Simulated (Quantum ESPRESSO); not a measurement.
## A series of single points on Si₃N₄

System: Si₃N₄ (P-43m, 7 atoms in the cell).
Method: Kohn-Sham DFT of a periodic cell, PBE, SSSP 1.3 efficiency PBE, no spin polarisation (Quantum ESPRESSO 7.5).

The 7 runs differ only in the geometry, by an even scaling of the cell at fixed fractional positions. The structure was built on a prototype by a generator; it need not be a known phase.

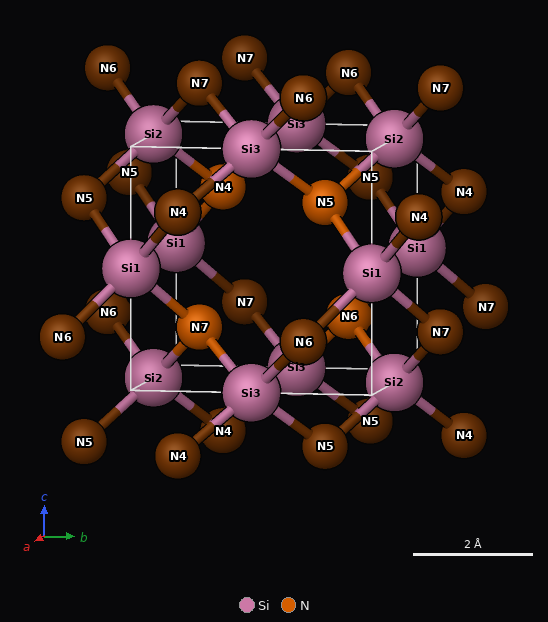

Figure 1. The structure of run 4 (ball-and-stick view of the cell of the calculation, seen slightly off an axis; neighbours outside the cell are drawn fainter; atoms are numbered from 1 in the order of the input).

**The input of run 4**
```
&CONTROL
  calculation = 'scf'
  prefix = 'pwscf'
  outdir = './tmp'
  pseudo_dir = './pseudo'
  tprnfor = .true.
  tstress = .true.
  disk_io = 'low'
/
&SYSTEM
  ibrav = 0
  nat = 7
  ntyp = 2
  ecutwfc = 60
  ecutrho = 480
  nbnd = 24
  occupations = 'smearing'
  smearing = 'fd'
  degauss = 0.00367493
/
&ELECTRONS
  conv_thr = 1.4d-09
  electron_maxstep = 120
  mixing_beta = 0.5
/
ATOMIC_SPECIES
Si    28.0850 Si.pbe-n-rrkjus_psl.1.0.0.UPF
N     14.0070 N.pbe-n-radius_5.UPF
CELL_PARAMETERS angstrom
   4.1307800000    0.0000000000    0.0000000000
   0.0000000000    4.1307800000    0.0000000000
   0.0000000000    0.0000000000    4.1307800000
ATOMIC_POSITIONS crystal
Si     0.0000000000    0.0000000000    0.5000000000
Si     0.5000000000    0.0000000000    0.0000000000
Si     0.0000000000    0.5000000000    0.0000000000
N      0.2395200000    0.2395200000    0.7604800000
N      0.7604800000    0.7604800000    0.7604800000
N      0.2395200000    0.7604800000    0.2395200000
N      0.7604800000    0.2395200000    0.2395200000
K_POINTS automatic
7 7 7 0 0 0
```

**File pp_density.in of run 4**
```
&INPUTPP
  prefix = 'pwscf'
  outdir = './tmp'
  filplot = 'density.dat'
  plot_num = 0
/
&PLOT
  nfile = 1
  filepp(1) = 'density.dat'
  iflag = 3
  output_format = 6
  fileout = 'density.cube'
/
```

**File pp_potential.in of run 4**
```
&INPUTPP
  prefix = 'pwscf'
  outdir = './tmp'
  filplot = 'potential.dat'
  plot_num = 11
/
&PLOT
  nfile = 1
  filepp(1) = 'potential.dat'
  iflag = 3
  output_format = 6
  fileout = 'potential.cube'
/
```

Command:
```bash
OMP_NUM_THREADS=1 pw.x -in pw.in > pw.out
OMP_NUM_THREADS=1 pp.x -in pp_density.in > pp_density.out
OMP_NUM_THREADS=1 pp.x -in pp_potential.in > pp_potential.out
```

Lattice vectors (Å) and fractional positions of run 4:
```
   4.130780    0.000000    0.000000
   0.000000    4.130780    0.000000
   0.000000    0.000000    4.130780
Si  0.000000  0.000000  0.500000
Si  0.500000  0.000000  0.000000
Si  0.000000  0.500000  0.000000
N   0.239520  0.239520  0.760480
N   0.760480  0.760480  0.760480
N   0.239520  0.760480  0.239520
N   0.760480  0.239520  0.239520
```

Run 6 has the same physical settings and fractional positions; its lattice vectors (Å) are:
```
   4.185139    0.000000    0.000000
   0.000000    4.185139    0.000000
   0.000000    0.000000    4.185139
```

**Results, with one run withheld**

```csv
run,volume per atom (Å³),"free energy per atom, from the lowest run given (meV)",pressure (GPa),gap on the mesh (eV)
1,9.465,30.97,16.82,2.82
2,9.667,13.46,10.60,2.79
3,9.868,3.37,4.99,2.77
4,10.069,0.00,−0.08,2.74
5,10.271,2.66,−4.64,2.72
6,10.472,?,?,?
7,10.673,23.87,−12.48,2.67
```

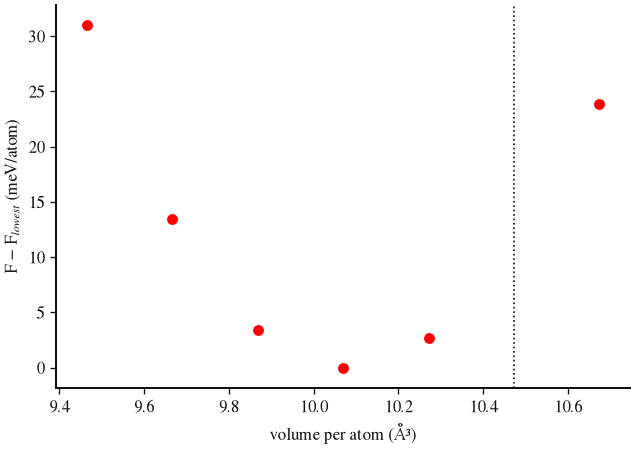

Figure 2. Free energy per atom of the runs given; the dotted line marks run 6.

Estimate the energy of run 6 from the others.

A cubic polynomial in V^(−2/3) (the Birch–Murnaghan form), fitted to the 6 runs given, misses them by at most 0.02 meV per atom. With x = V^(−2/3) − 0.21560 Å⁻², it reads F = 0.58604 + 941.23 x + 3.6937e+05 x² − 30318 x³ (meV per atom). At run 6 it gives 10.79 meV per atom, and the run itself gives 10.80. The slope of the fit gives a pressure −dF/dV of −8.52 GPa there, and the run prints −8.76 GPa. The two needn't agree exactly: the fit is approximate, and the printed stress carries an error of its own. The fit has its minimum at 10.078 Å³ per atom, where V d²F/dV² gives 240 GPa. Cell shape and fractional positions are held, so this is the stiffness under even scaling; the relaxed bulk modulus wasn't computed. The gap on the mesh goes, without turning, from 2.82 eV in run 1 to 2.67 eV in run 7; run 6 has 2.69 eV. These are gaps of this functional on this mesh, which can miss the band edges; they aren't the measured gap.

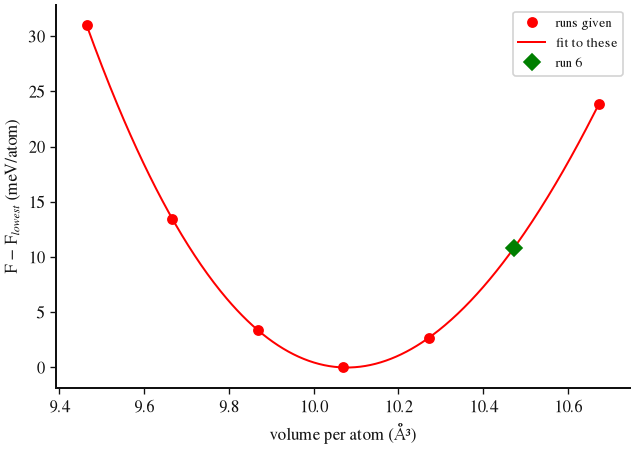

Figure 3. The fit and the withheld run.

**Some lines of the output (run 6)**
```
[...]
     total energy              =    -115.44442832 Ry
     total energy              =    -115.44818226 Ry
     total energy              =    -115.44837354 Ry
     total energy              =    -115.44838234 Ry
     total energy              =    -115.44839529 Ry
     total energy              =    -115.44839809 Ry
     total energy              =    -115.44839790 Ry
     total energy              =    -115.44839801 Ry
     total energy              =    -115.44839802 Ry
     the Fermi energy is     9.2320 ev
!    total energy              =    -115.44839801 Ry
     The total energy is F=E-TS. E is the sum of the following terms:
     Computing stress (Cartesian axis) and pressure
          total   stress  (Ry/bohr**3)                   (kbar)     P=      -87.61
```

Run times: 7 timed runs behind this (PBE single point; inputs of 7 atoms) took 44 to 70 s of wall time each (median 57 s), on one thread of Arm Neoverse V1. The hosts were shared with other jobs, which can slow a run.
